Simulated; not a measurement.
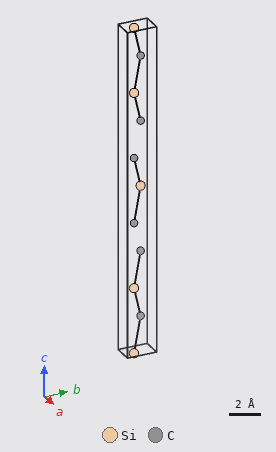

Crystalline Si2C3 (a generated structure, set up in P-6m2) (coarse preliminary run), before the relaxation. The picture is a ball-and-stick view of the cell of the calculation, seen slightly off an axis.

Theory: DFT PBE, scalar-relativistic, plane waves, PAW.

Input file:
```yaml
crystal:
  lattice:
    - [2.67398086, 0.0, 0.0]
    - [-1.33699043, 2.31573536, 0.0]
    - [0.0, 0.0, 22.23250845]
  atoms:
    - { symbol: Si, position: [0.66666667, 0.33333333, 0.8] }
    - { symbol: Si, position: [0.66666667, 0.33333333, 0.0] }
    - { symbol: Si, position: [0.66666667, 0.33333333, 0.2] }
    - { symbol: Si, position: [0.33333333, 0.66666667, 0.5] }
    - { symbol: C, position: [0.66666667, 0.33333333, 0.4] }
    - { symbol: C, position: [0.66666667, 0.33333333, 0.6] }
    - { symbol: C, position: [0.33333333, 0.66666667, 0.7] }
    - { symbol: C, position: [0.33333333, 0.66666667, 0.9] }
    - { symbol: C, position: [0.33333333, 0.66666667, 0.1] }
    - { symbol: C, position: [0.33333333, 0.66666667, 0.3] }
basis:
  ecutwfc: 420
kpoints:
  mp_grid: { grid: [6, 6, 1] }
hamiltonian:
  xc: pbe
scf:
  occupations: { method: gaussian, width: 0.1 }
  lower_state_search: "off"
output:
  forces: true
  stress: true
  eigenvalues: true
relax:
  adjacent_minimum: "off"
  f_tol: 0.04
  max_steps: 70
  cell: { stress_tol: 0.4 }
```

Run as
```bash
dft run input.yaml --threads 1 --pin off --max-ram 2560MiB --backend cpu --events-out ev --progress --plain --runs-dir out
```

What does the optimiser find from here?

After 21 accepted moves (22 points after the start) the energy has fallen by 25.419 eV per cell of the calculation. Largest force component: 0.41 eV/Å at the start, 0.021 eV/Å at the end. Pressure: −20.27 GPa at the start and 0.08 GPa at the end. The SCF was repeated once at an unchanged geometry on a basis and grid sized afresh for the cell, which shifted the energy by 5.3 meV per cell of the calculation at most. The largest moves relative to the cell, 1.06 Å, are those of C5 and C6. C6 goes along +c. Largest moves by element: C 1.06 Å, Si 0.22 Å. The volume changes by −32.4 %, with a = b 2.674 → 2.766 Å (+3.5 %), c 22.233 → 14.037 Å (−36.9 %). Near-neighbour distances that change, for instance: Si1–C6 4.447 → 1.967 Å, Si4–C10 4.447 → 2.002 Å, Si1–Si2 4.447 → 2.584 Å, C5–C10 2.707 → 1.664 Å. New near contacts form: C5–C10 (2.71 → 1.66 Å), C6–C7 (2.71 → 1.66 Å), Si1–C6 (4.45 → 1.97 Å), Si3–C5 (4.45 → 1.97 Å). The space group stays P-6m2 (No. 187). The run took 92 s on 1 thread of Intel(R) Xeon(R) Processor @ 2.70GHz, on a shared host, peak memory 0.36 GiB.

Final geometry:

```
Si C
1.0
     2.76639    0.00000    0.00000
    -1.38319    2.39576    0.00000
     0.00000    0.00000   14.03733
Si C
4 6
Direct
  0.66667 0.33333 0.81591
  0.66667 0.33333 0.00000
  0.66667 0.33333 0.18409
  0.33333 0.66667 0.50000
  0.66667 0.33333 0.32424
  0.66667 0.33333 0.67576
  0.33333 0.66667 0.64262
  0.33333 0.66667 0.87336
  0.33333 0.66667 0.12664
  0.33333 0.66667 0.35738
```

The end point in the same view:

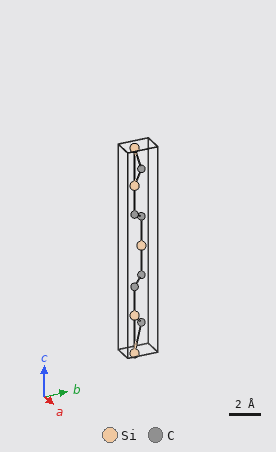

Limits of the set-up: the k-point mesh may be coarse for a cell with partly filled bands.
